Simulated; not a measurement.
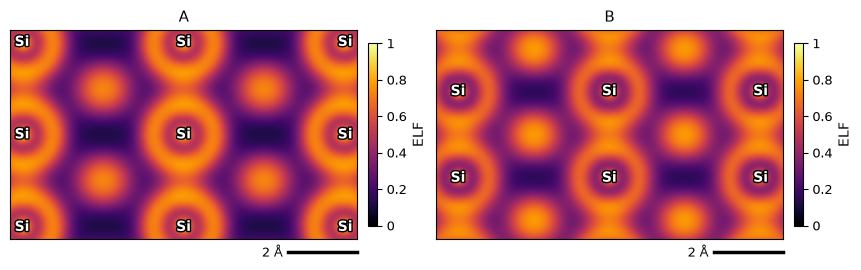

Si. The ELF of two cells that differ in size, on the (100) plane of each (indices in the axes of the calculation cell), at one length scale and on one colour scale: A has 16.7 Å³ an atom and B 13.8.

The calculation used an electronic-structure code, DFT, revPBE, plane waves (420 eV) with PAW, scalar-relativistic.

In a PAW calculation such maps are meaningful between the atoms, not at the nuclei.

The larger cell:

```
Si
1.0
     4.66200    0.00000    0.00000
    -2.33100    4.03741    0.00000
     0.00000    0.00000    2.66919
Si
3
Direct
  0.00000 0.00000 0.00000
  0.33333 0.66667 0.50000
  0.66667 0.33333 0.50000
```

The smaller cell: a = 4.366 Å, b = 4.366 Å, c = 2.500 Å, α = 90.00°, β = 90.00°, γ = 120.00°.

> What does the compression do to the bonding and the properties?

From the larger cell to the smaller, the shortest Si–Si contact goes from 2.67 to 2.50 Å, and the density at its midpoint from 0.31 to 0.4 e/Å³, the ELF there from 0.65 to 0.70; the pressure goes from −8 to 9 GPa.

Of two timed runs behind this (revPBE equation of state; inputs of 3 atoms), the shorter took 1.4 s of wall time and the longer 1.6 s, on 2 threads (processor not recorded). The program was a development build.
